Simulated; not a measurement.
System: Rb, space group Fd-3m (No. 227).

The given structure:
```xyz
2
Lattice="0.0000 5.5190 5.5190 5.5190 0.0000 5.5190 5.5190 5.5190 0.0000" Properties=species:S:1:pos:R:3 pbc="T T T"
Rb    1.3798    1.3798    1.3798
Rb    9.6583    9.6583    9.6583
```

Computed with an electronic-structure code: plane-wave DFT, scalar-relativistic PAW made under PBE with cores redone for the functional, no dispersion; the given relaxed cell is scaled uniformly, energy at zero smearing counts from the unscaled cell, pressure at the given Fermi-Dirac smearing is positive in compression. Level: BLYP, no spin polarisation.

| setting | value |
| --- | --- |
| wave cutoff | 420 eV |
| smearing width | 0.1 eV |
| k mesh | 6×6×6 |

V(given) is 168.11 Å³/atom.

What does the calculation give for the energy change per atom against V/V(given)? The V/V(given) takes the values 0.88, 0.92, 0.96, 1.00, 1.04, 1.08, 1.12.

A third-order Birch–Murnaghan fit gives V0 = 166.75 Å³/atom, B0 = 0.769 GPa and B′ = 3.8. The energy change per atom is 6.13 meV at V/V(given) 0.88 and 5.47 meV at 1.12; the lowest computed point is at V/V(given) 1.00 (0.00 meV), in a single well.

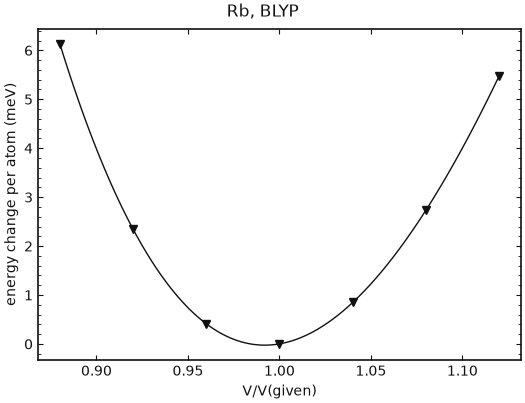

Timing: 7 timed runs behind this (BLYP equation of state; inputs of 2 atoms) took 2.1 to 3.5 s of wall time each (median 2.2 s), on 2 threads of Arm Neoverse V1. The hosts were shared with other jobs. The program was a development build.
